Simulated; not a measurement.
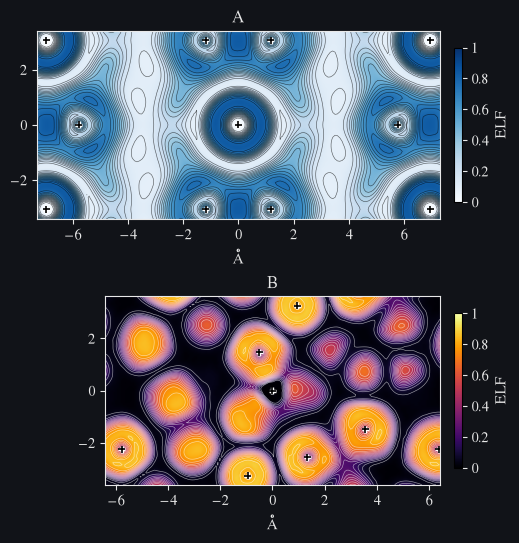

The ELF of 2 systems, each on a plane through atoms (crosses mark nuclei in the plane).

Method: DFT r2SCAN, scalar-relativistic, plane waves, PAW.

System 1: LuPO$_{4}$, the (111) plane of the conventional cell. Space group I4₁/a; started from the scheelite prototype; not relaxed (largest force 0.5 eV/Å); computed pressure about −7 GPa in this cell.

```xyz
24
Lattice="4.8037 0.0000 0.0000 0.0000 4.8037 0.0000 0.0000 0.0000 11.1606" Properties=species:S:1:pos:R:3 pbc="T T T"
P     2.4019    0.0000    2.7902
P     0.0000    2.4019    8.3705
P     0.0000    0.0000    5.5803
P     2.4019    2.4019    0.0000
Lu    0.0000    2.4019    2.7902
Lu    2.4019    0.0000    8.3705
Lu    0.0000    0.0000    0.0000
Lu    2.4019    2.4019    5.5803
O     0.6245    1.2304    9.1959
O     3.0264    3.6322    3.6156
O     1.7774    1.1715    3.6156
O     4.1792    3.5734    9.1959
O     1.1715    0.6245    6.4058
O     3.5734    3.0264    0.8254
O     1.2304    1.7774    0.8254
O     3.6322    4.1792    6.4058
O     4.1792    1.1715    4.7549
O     1.7774    3.5734   10.3352
O     0.6245    3.6322    4.7549
O     3.0264    1.2304   10.3352
O     1.2304    4.1792    1.9647
O     3.6322    1.7774    7.5450
O     3.5734    0.6245    1.9647
O     1.1715    3.0264    7.5450
```

System 2: LaSi$_{2}$, the (110) plane of the conventional cell. Space group I4₁/amd; started from the ThSi2 prototype.

```
La Si
1.0
     4.33130    0.00000    0.00000
     0.00000    4.33130    0.00000
     0.00000    0.00000   13.91067
La Si
4 8
Direct
  0.00000 0.00000 0.00000
  0.50000 0.50000 0.50000
  0.00000 0.50000 0.25000
  0.50000 0.00000 0.75000
  0.00000 0.00000 0.41515
  0.50000 0.50000 0.91515
  0.50000 0.00000 0.16515
  0.00000 0.50000 0.66515
  0.50000 0.00000 0.33485
  0.00000 0.50000 0.83485
  0.50000 0.50000 0.08485
  0.00000 0.00000 0.58485
```

### Which map belongs to which system?

Panel A is system 2, LaSi$_{2}$: the plane holds La and Si. Si–Si (2.36 Å): the ELF peaks at about 0.85 between the atoms. Panel B is system 1, LuPO$_{4}$: the plane holds P, Lu and O. P–O (1.56 Å): the ELF peaks at about 0.85 between the atoms (a polar covalent bond).

Time and hardware: of two timed runs behind this (r2SCAN single point; inputs of 6 to 12 atoms), the shorter took 15 s of wall time and the longer 30 s, on 4 threads of Intel Xeon Platinum 8259CL (Skylake/Cascade Lake) or Intel Xeon Platinum 8488C (Sapphire Rapids). Launch command: `dft run input.yaml --threads 4 --pin off --max-ram 8192MiB --backend cpu --events-out ev --progress --plain --runs-dir out`. The hosts were shared with other jobs. The program was a development build.
